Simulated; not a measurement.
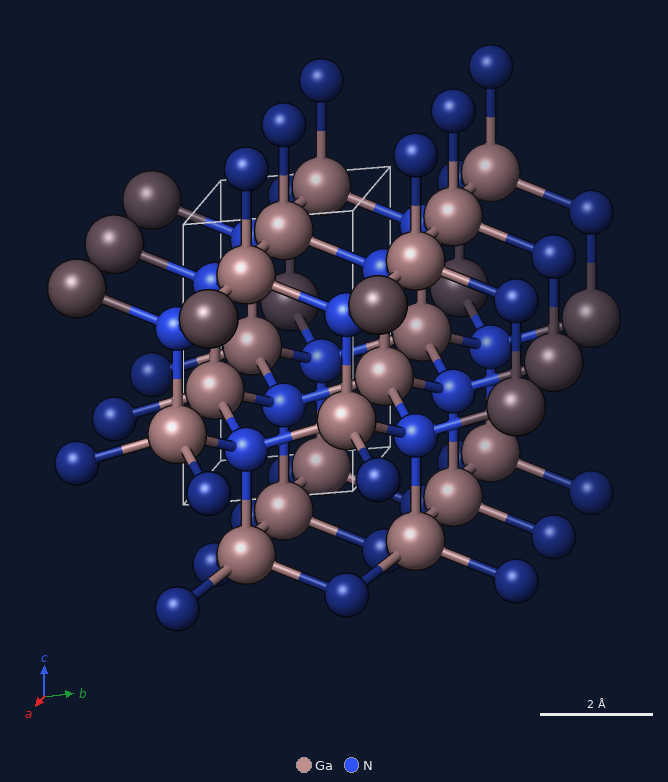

*The structure as given in the input (ball-and-stick view of the cell of the calculation, repeated 3 × 2 × 1, seen slightly off an axis; neighbours outside the cell are drawn fainter).*

Near neighbours in the crystal (not all of them lie inside the picture): Ga has 4 N at 1.95 Å; N has 4 Ga at 1.95 Å.

Run report: GaN, Wannier-function calculation

- system: GaN (P6₃mc, 4 atoms in the cell)
- method: maximally localised Wannier functions of PBE bands, plane waves, PAW, no spin polarisation

The structure was built on a prototype by a generator. The geometry comes from this level: r2SCAN. It belongs to a series of runs on one base structure; here: anion s p.

Input file
```yaml
crystal:
  lattice:
    - [3.1831494038, 0.0, 0.0]
    - [-1.5915747019, 2.7566882477, 0.0]
    - [0.0, 0.0, 5.1836255107]
  atoms:
    - { symbol: Ga, position: [0.3333333333, 0.6666666667, -0.0008868064] }
    - { symbol: Ga, position: [0.6666666667, 0.3333333333, 0.4991131936] }
    - { symbol: "N", position: [0.3333333333, 0.6666666667, 0.3758868064] }
    - { symbol: "N", position: [0.6666666667, 0.3333333333, 0.8758868064] }
kpoints:
  mp_grid: { grid: [9, 9, 4] }
  band_path:
    path:
      - [[0.0, 0.0, 0.0], [0.5, 6.637317568321e-17, -3.923220319664e-19], [0.3333333333333, 0.3333333333333, -7.846440639327e-19], [0.0, 0.0, 0.0], [7.428269403092e-51, 1.091957918323e-35, 0.5], [0.5, 6.626224462031e-17, 0.5], [0.3333333333333, 0.3333333333333, 0.5], [7.428269403092e-51, 1.091957918323e-35, 0.5]]
      - [[0.5, 6.626224462031e-17, 0.5], [0.5, 6.637317568321e-17, -3.923220319664e-19]]
      - [[0.3333333333333, 0.3333333333333, 0.5], [0.3333333333333, 0.3333333333333, -7.846440639327e-19]]
    npoints: 10
hamiltonian:
  xc: pbe
scf:
  occupations: { method: fixed }
  n_extra_bands: 6
output:
  forces: false
  stress: false
  eigenvalues: true
  wannier:
    kmesh: [12, 12, 4]
    projections: [{ species: "N", l: s, shell: 2 }, { species: "N", l: p, shell: 2 }]
    minimise: true
    write_hr: true
    conv_tol: 1.0e-08
    max_iter: 3000
  write_density: true
  write_potential: true
  elf: true
  volumetric_format: npy
```

File wannier.win
```
! dft wannier90 interface
! projections by site (counted from 0) and shell: 2 2S, 3 2S, 2 2P, 3 2P
! states of the run's bands (counted from 1): 1-2, 13-18
! their least projectability: 0.3973
num_bands = 8
num_wann  = 8
num_iter  = 2000
conv_tol = 1e-8
conv_window = 5
guiding_centres = true
shell_list = 2 1
write_hr = true

begin unit_cell_cart
Ang
        3.183149403781473                      0.0                      0.0
      -1.5915747018907365        2.756688247716045                      0.0
                      0.0                      0.0             5.1836255107
end unit_cell_cart

begin atoms_frac
Ga        0.3333333333333333       0.6666666666666666            -0.0008868064
Ga        0.6666666666666666       0.3333333333333333             0.4991131936
N         0.3333333333333333       0.6666666666666666             0.3758868064
N         0.6666666666666666       0.3333333333333333             0.8758868064
end atoms_frac

mp_grid = 12 12 4
```

Hardware: 4 threads of Arm Neoverse N1, 60 GiB of memory available, shared host.

Command:
```bash
dft run input.yaml --threads 4 --pin off --max-ram 3686MiB --backend cpu --events-out ev --progress --plain --runs-dir out
```

Log
```
scf.n_extra_bands = 6 over 18 filled bands (N_el = 36.0): the run solves 24 bands
Engine: dft, aarch64-unknown-linux-gnu
Pseudopotentials: kind: paw
Pseudopotential: Ga, paw, valence charge 13, recommended cutoff 420 eV (normal), Ga.paw
Pseudopotential: N, paw, valence charge 5, recommended cutoff 420 eV (normal), N.paw
Functional definition: PBE
  parameter kappa = 0.804
  parameter beta = 0.06672455060314922
  exchange = pbe_x(kappa = kappa, mu = beta*pi^2/3)
  correlation = pbe_c(beta = beta)
Crystal: 4 atoms, lattice volume = 45.486 Å³
Basis set: ecut = 420 eV, 893 PW (Γ)
Bands: 24, of which v1, the nominal top of the filled ones, is band 18 counted from 1 (17 counted from 0)
Symmetry: 12 space group operations
Space group: P63mc (ITA 186), of the structure as read, at distance tolerance 3.6e-5 Å
k-points: 36 of 324 (time reversal used)
Non-local potential: Ga, projectors of the file, l = 0: 2, l = 1: 2, l = 2: 3, l = 3: 1
Non-local potential: N, projectors of the file, l = 0: 2, l = 1: 2, l = 2: 1
PAW form: soft (Blöchl's): semilocal exchange-correlation on the pseudo side does not see the compensation charge
PAW one-centre angular grid: Ga, 590 points (default); XC on 64 Gauss nodes
PAW one-centre angular grid: N, 110 points (default); XC on 64 Gauss nodes
Initial density: superposition of atomic densities (neutral atoms: chi_scale 0, normalization atom), corrected by the library's trained network
Initial wavefunctions: pseudopotential atomic-orbital guess
Functional: x = pbe(κ = 0.804, μ = 0.2195149727645171), c = pbe(β = 0.06672455060314922)
SCF iter   1: F=—  HF=-8335.807334 eV  |F-HF|=—  |Δ(HF+E_count)|=         —  Δρ=8.48e-4  dr2=1.89e-4  ethr=1.77e-3  ⟨swp⟩=4.1  Hψ=2964  notcnv=0  defer=109
preconditioner: auto → Resta (q_TF=auto, 2.624 Å⁻¹)  ε∞=4.5  [insulator: Δε(μ)=1.927 eV  Ē_g=17.721 eV  n_scr=22 (ndim 8)  ℏωp=33.0 eV  f_vac=0.009  ε∞_Penn≈4.5]
SCF iter   2: F=—  HF=-8335.807940 eV  |F-HF|=—  |Δ(HF+E_count)|=   6.06e-4  Δρ=3.97e-4  dr2=2.58e-5  ethr=5.24e-7  ⟨swp⟩=2.2  Hψ=1884  notcnv=0  defer=142
SCF iter   3: F=—  HF=-8335.808053 eV  |F-HF|=—  |Δ(HF+E_count)|=   1.13e-4  Δρ=1.87e-4  dr2=6.99e-6  ethr=7.18e-8  ⟨swp⟩=2.0  Hψ=1401  notcnv=0  defer=97
SCF iter   4: F=—  HF=-8335.808081 eV  |F-HF|=—  |Δ(HF+E_count)|=   2.82e-5  Δρ=5.36e-5  dr2=9.26e-7  ethr=1.94e-8  ⟨swp⟩=2.0  Hψ=1424  notcnv=0  defer=141
iter 5 did not close the SCF: its close was put off for the readings that it lacked (scf_convergence_deferred on its scf_iter line)
SCF iter   5: F=-8335.808084 eV  HF=-8335.808084 eV  |F-HF|=2.38e-7  |Δ(HF+E_count)|=   2.37e-6  Δρ=1.86e-5  dr2=9.43e-8  ethr=2.57e-9  ⟨swp⟩=2.0  Hψ=1437  notcnv=0  defer=142
SCF iter   6: F=-8335.808084 eV  HF=-8335.808084 eV  |F-HF|=3.93e-9  |Δ(HF+E_count)|=   2.57e-7  Δρ=4.11e-6  dr2=6.77e-9  ethr=2.62e-10  ⟨swp⟩=5.8  Hψ=3711  notcnv=0
SCF 1 converged in 6 iterations: F = -8335.808084 eV  dr2 = 6.77e-9
  greatest PAW one-centre occupation: 0.995 electrons in one spin orbital (limit 2), on the Ga atom at site 0 (counted from 0), in its partial waves of l = 2
```

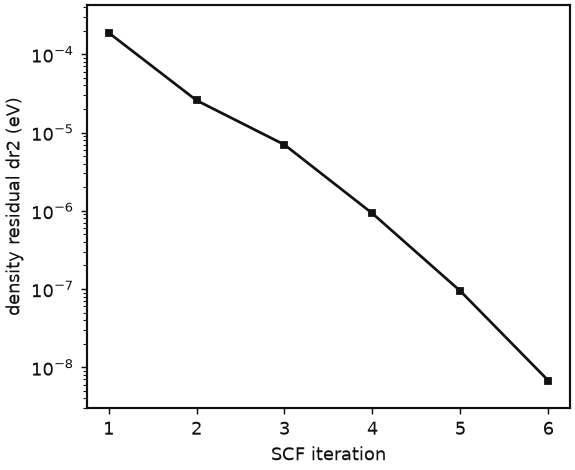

*Convergence of the self-consistent field: density residual dr2 against the SCF iteration.*

The residual falls at every step.

```
NSCF: frozen V_eff on 93 k-points
NSCF: frozen V_eff on 60 k-points
the Wannier pass solved 60 of the 576 points of its mesh, and has the states at the others by symmetry: states obtained by the crystal's operations at points that were solved too leave a residual of 1.75e-13 eV (read by the count's bands and the next), within 4.76e-6 eV
SCF converged after 6 iterations
Free energy (F): -8335.808084 eV
Harris-Foulkes:  -8335.808084 eV  (|F-HF|=3.93e-9)
Internal energy: -8335.808084 eV  (E = F + TS)
E sigma→0 (E₀):  -8335.808084 eV
Fermi energy:    9.762677 eV
--- Per-component energies (eV) ---
  E_band       = -7.960141
  E_kinetic    = 494.947111
  E_local      = -3897.413017  (includes V_loc(G=0)·N_el)
  E_nonlocal   = 948.866508
  E_hartree    = 1794.528896
  E_xc         = -257.812203
  E_vxc        = -268.570950  (∫ρ·V_xc dr)
  E_paw        = -4240.793198  (= ΣΔE_a)
  E_vpaw       = -874.847929  (= ΣTr[D̂ρ^β])
  E_aug_tail   = 0.000124  (compensation charges beyond the density's cutoff)
  E_ewald      = -3178.132305
  E_smearing   = -0.000000  (= −TS)
  E_closure    = 0.000000  (closes the sum)
  Σ components = -8335.808084   (vs F -8335.808084, Δ=0.00e0)
--- Band table (eV; the first three rows and the last of 36) ---
  k-point 0: bands = ["-6.2514", "-5.3392", "-3.7262", "-3.7113", "-3.7113", "-3.6498", "-3.6498", "-3.4568", "-3.4568", "-3.3583", "-3.3583", "-2.1077", "2.6874", "8.7258", "8.7258", "9.7243", "9.7627", "9.7627", "11.6965", "14.0433", "18.9791", "19.6882", "19.6882", "20.5236"]
  k-point 1: bands = ["-6.0761", "-5.4131", "-3.7076", "-3.7076", "-3.6687", "-3.6637", "-3.6637", "-3.4375", "-3.4375", "-3.3682", "-3.3682", "-2.6568", "3.7416", "8.2250", "8.8705", "8.8705", "9.6041", "9.6041", "12.8954", "14.1492", "18.5869", "19.3279", "19.7732", "19.7732"]
  k-point 2: bands = ["-5.6901", "-5.6901", "-3.6905", "-3.6905", "-3.6905", "-3.6905", "-3.3984", "-3.3984", "-3.3984", "-3.3984", "-3.3723", "-3.3723", "5.9139", "5.9139", "9.2311", "9.2311", "9.2311", "9.2311", "14.0343", "14.0343", "18.2578", "18.2578", "20.2008", "20.2008"]
  k-point 35: bands = ["-5.1679", "-5.1679", "-3.5909", "-3.5909", "-3.5747", "-3.5747", "-3.4360", "-3.4360", "-3.4120", "-3.4120", "-1.6630", "-1.6630", "3.5879", "3.5879", "5.5545", "5.5545", "8.2829", "8.2829", "16.2022", "16.2022", "17.0997", "17.0997", "18.8376", "18.8376"]
Wannier search: line search 1 of at most 3000: gauge-dependent spread (as the search counts it) 1.0505556 Å², largest recent change 5.8e-1 Å² and fall left 1.2e-3 Å² against conv_tol 1.0e-8 Å², 0 stops escaped
```

File v_z.tsv
```
# z_ang	v_es[eV]	v_tot[eV]
# format = dft-planar-average/11
# xc	pbe
# density_cutoff_ev	1680
# datasets	Ga=:simpson_from_first_knot:soft	N=:simpson_from_first_knot:soft
# lattice	3.183149404	0.000000000	0.000000000
# lattice	-1.591574702	2.756688248	0.000000000
# lattice	0.000000000	0.000000000	5.183625511
# sites	4
# site	31	0.000000000	1.837792165	-0.004596872
# site	31	1.591574702	0.918896083	2.587215883
# site	7	0.000000000	1.837792165	1.948456439
# site	7	1.591574702	0.918896083	4.540269194
0.000000	2.766263e0	-1.016142e1
0.143990	3.688252e0	-8.489173e0
0.287979	4.405030e0	-6.876494e0
0.431969	5.392974e0	-4.849687e0
0.575958	6.752152e0	-2.418925e0
0.719948	8.457977e0	8.328650e-2
0.863938	1.018467e1	1.991865e0
1.007927	1.137284e1	3.112179e0
1.151917	1.180820e1	3.315163e0
1.295906	1.123566e1	2.069535e0
1.439896	9.389515e0	-6.559873e-1
1.583886	6.659483e0	-4.307015e0
1.727875	3.527162e0	-8.301285e0
1.871865	7.505238e-1	-1.182586e1
2.015854	-8.791448e-1	-1.406776e1
2.159844	-1.095753e0	-1.469718e1
2.303834	-1.599273e-1	-1.386482e1
2.447823	1.338202e0	-1.212949e1
2.591813	2.766263e0	-1.016142e1
2.735802	3.688252e0	-8.489173e0
2.879792	4.405030e0	-6.876494e0
3.023782	5.392974e0	-4.849687e0
3.167771	6.752152e0	-2.418925e0
3.311761	8.457977e0	8.328650e-2
3.455750	1.018467e1	1.991865e0
3.599740	1.137284e1	3.112179e0
3.743730	1.180820e1	3.315163e0
3.887719	1.123566e1	2.069535e0
4.031709	9.389515e0	-6.559873e-1
4.175698	6.659483e0	-4.307015e0
4.319688	3.527162e0	-8.301285e0
4.463678	7.505238e-1	-1.182586e1
4.607667	-8.791448e-1	-1.406776e1
4.751657	-1.095753e0	-1.469718e1
4.895646	-1.599273e-1	-1.386482e1
5.039636	1.338202e0	-1.212949e1
```

File wannier.spreads.toml
```
omega_i_ang2 = 12.62937408004268
omega_d_ang2 = 0.006741890554484041
omega_od_ang2 = 0.2785764574774514
omega_total_ang2 = 12.914692428074616
least_projectability = 0.3972912144599947
b_vectors_match_mmn = true
n_iter = 22
converged = true
rejected_fitted_steps = 1

[[wannier]]
r = [1.8808324766790072, 1.085899136712023, 4.666024677782514]
spread = 1.6132216409867794

[[wannier]]
r = [-0.0000000000011931067459237645, 2.1717982734176986, 2.074211922426907]
spread = 1.6132216409893534

[[wannier]]
r = [1.302316927092682, 1.0858991366981043, 4.666024677769068]
spread = 1.6132216409976365

[[wannier]]
r = [-0.2892577747893245, 1.6707891110012998, 2.074211922418893]
spread = 1.6132216410097913

[[wannier]]
r = [0.2892577747732566, 1.670789110993565, 2.0742119224232063]
spread = 1.6132216410140314

[[wannier]]
r = [1.5915747018868445, 0.5848899742888564, 4.666024677772603]
spread = 1.6132216410185514

[[wannier]]
r = [0.000000000004778350516571708, 1.8377921651351725, 1.5956681405734094]
spread = 1.6176812910244358

[[wannier]]
r = [1.5915747019024915, 0.9188960825665842, 4.187480895918465]
spread = 1.617681291032767

[[curvature_check]]
after_line_search = 12
omega_tilde_before_ang2 = 0.5755071247464696
krylov_steps = 24
lowest_ritz_value_ang2 = -0.5747816522468151
residual_ang2 = 7.676013275808953e-18
settled = true
first_negative_step = 3
curvature_along_ang2 = -0.5746578928283075
angle_rad = 0.9833221550508539
omega_tilde_after_ang2 = 0.3794034727783835
outcome = "escaped"

[[curvature_check]]
after_line_search = 22
omega_tilde_before_ang2 = 0.28531834803193545
krylov_steps = 27
lowest_ritz_value_ang2 = 0.4909891660322872
residual_ang2 = 3.477096895096402e-9
settled = true
outcome = "no-negative-curvature"
```

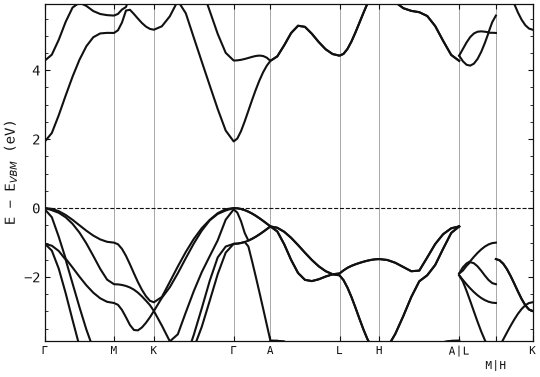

*Band structure along Γ–M–K–Γ–A–L–H–A|L–M|H–K, with energies from the valence-band top.*

There is a gap of 1.93 eV on this path, direct, at Γ.

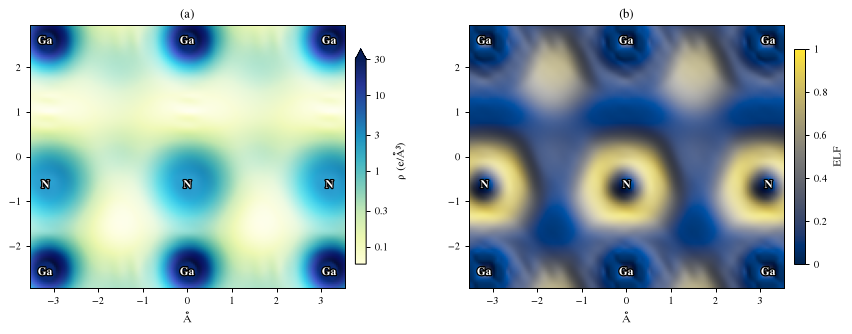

*(a) valence charge density (pseudo); (b) ELF on the (010) plane of the conventional cell.*

The section cuts through Ga and N sites. Ga–N (1.95 Å): ρ is about 0.76 e/Å³ halfway; the ELF is about 0.50 at the midpoint. Away from the nuclei the density in this plane falls to 0.06 e/Å³ at its lowest. The fields are those of the smooth PAW valence density.

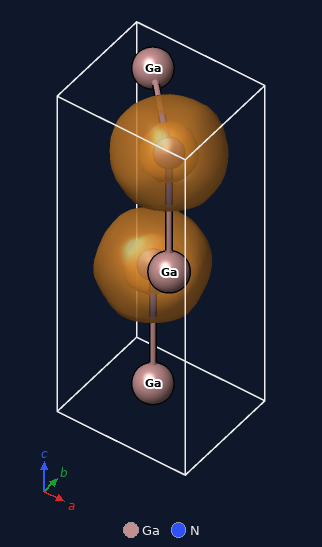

*Isosurface of the electron localisation function at 0.7 (orange), seen at an oblique angle. Only the valence region is drawn (cores and ρ < 0.01 e/Å³ removed). Sticks mark near contacts. The outline is the cell set on symmetry axes.*

Values along some short contacts: Ga–N (1.95 Å): the ELF is about 0.45 at the midpoint.

Summary

- outcome: converged
- space group (tolerance 0.01 Å): P6₃mc (186)
- electrons treated: 36
- free energy: −8335.8081 eV
- total spread of the Wannier functions: 12.915 Å²
- Fermi energy: 9.763 eV
- gap on the k-point mesh: 1.93 eV
- wall time: 7.5 s (CPU time 26 s)
- peak memory: 0.54 GiB
